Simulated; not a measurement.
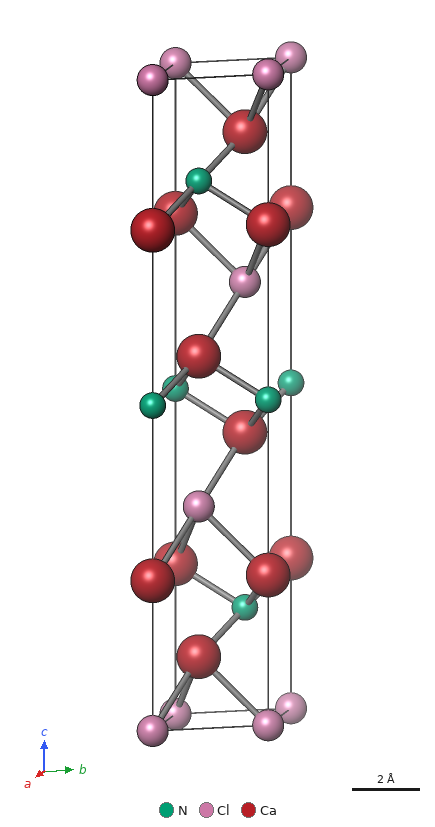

Ball-and-stick drawing of the structure, looking slightly off an axis. The conventional unit cell is outlined; an atom on or near a face, edge or corner is repeated at each equivalent position. Cell: a = 3.71 Å, b = 3.71 Å, c = 19.91 Å, α = 90.00°, β = 90.00°, γ = 120.00°.

About the cell: it is a generated cell, made by putting these elements into a known structure type (the compound may or may not exist in this form), and it is unrelaxed. It was run through an electronic-structure code as a DFT input.

> What structure is drawn here?

The stoichiometry is Ca2NCl. The atoms follow space group R-3m (No. 166); the Bravais lattice is rhombohedral (trigonal R). Atoms per cell: 12 (6 Ca, 3 N, 3 Cl). N is coordinated by six Ca in a distorted octahedral arrangement at about 2.5 Å. Cl is surrounded by six Ca in a distorted octahedral arrangement at about 3.0 Å. Ca is linked to three N and three Cl in a distorted octahedral arrangement (about 2.5 Å to N, 3.0 Å to Cl). The bonds build a three-dimensional framework.

The calculation used an electronic-structure code, DFT, PAW plane waves, r2SCAN, with plane waves to 500 eV, k-points about 0.25 Å⁻¹ apart, Fermi-Dirac smearing of 0.065 eV, no spin polarisation.

> What does the calculation say: metal or gapped?

A semiconductor at this level, with a gap of 2.47 eV on the k-mesh.

> List the Bader charges.

Ca +1.46 e; N -2.05 e; Cl -0.88 e.

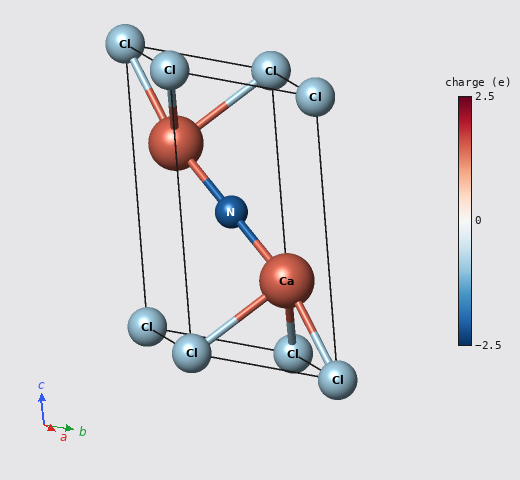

The atoms coloured by those charges. The run's cell of 4 atoms is drawn, so axes and origin can differ from the first picture.

> Is this the optimised geometry for these settings?

No. The largest force is 0.77 eV/Å, on Ca. The pressure is -3.4 GPa, so the cell would contract.

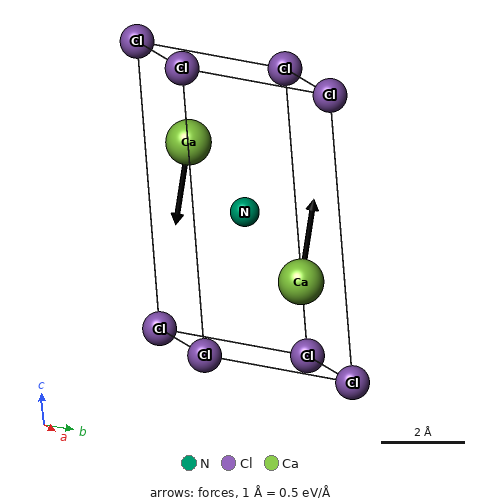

The forces as arrows. The run's cell of 4 atoms is drawn, so axes and origin can differ from the first picture.

Time and hardware: the run behind this (4 atoms in its input) took 26 s (wall time) on one thread (processor not recorded). The program was a development build.
